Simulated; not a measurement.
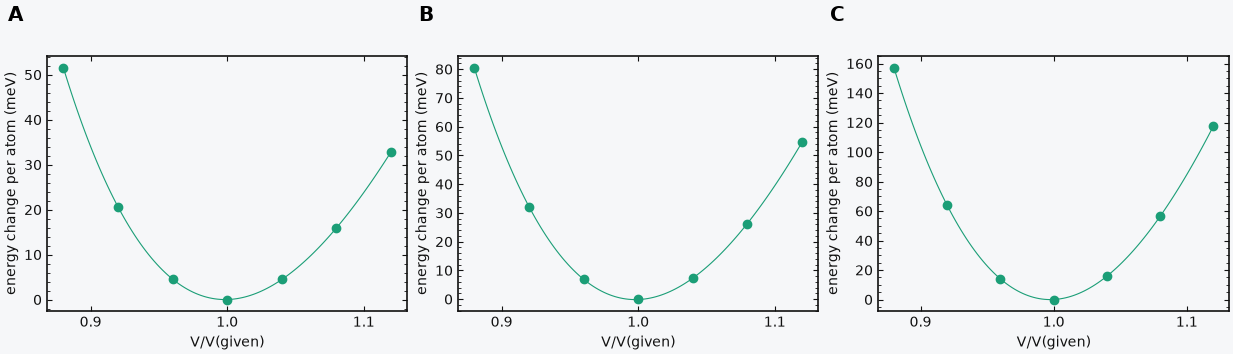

Each panel shows the energy change per atom against V/V(given) for one of these solids: As, Im-3m (No. 229), 19.3 Å³/atom; In, P6_3/mmc (No. 194), 28.4 Å³/atom; Nb, Fm-3m (No. 225), 19.0 Å³/atom.

Calculation: plane-wave DFT, scalar-relativistic PAW made under PBE with cores redone for the functional, no dispersion; the given relaxed cell is scaled uniformly, energy at zero smearing counts from the unscaled cell, pressure at the given Fermi-Dirac smearing is positive in compression. Level: revPBE, no spin polarisation.

**Which panel belongs to which solid?**

A is In (energy change per atom from 0.00 meV to 51.59 meV, V0 28.4 Å³/atom, B0 31.8 GPa); B is As (energy change per atom from 0.00 meV to 80.56 meV, V0 19.27 Å³/atom, B0 75.7 GPa); C is Nb (energy change per atom from 0 meV to 157 meV, V0 18.99 Å³/atom, B0 158 GPa).

Cost: 21 timed runs behind this (revPBE equation of state) took 0.57 to 8.6 s of wall time each (median 0.93 s), on 2 threads of Arm Neoverse V2 (where recorded). Some hosts were shared with other jobs. The program was a development build.
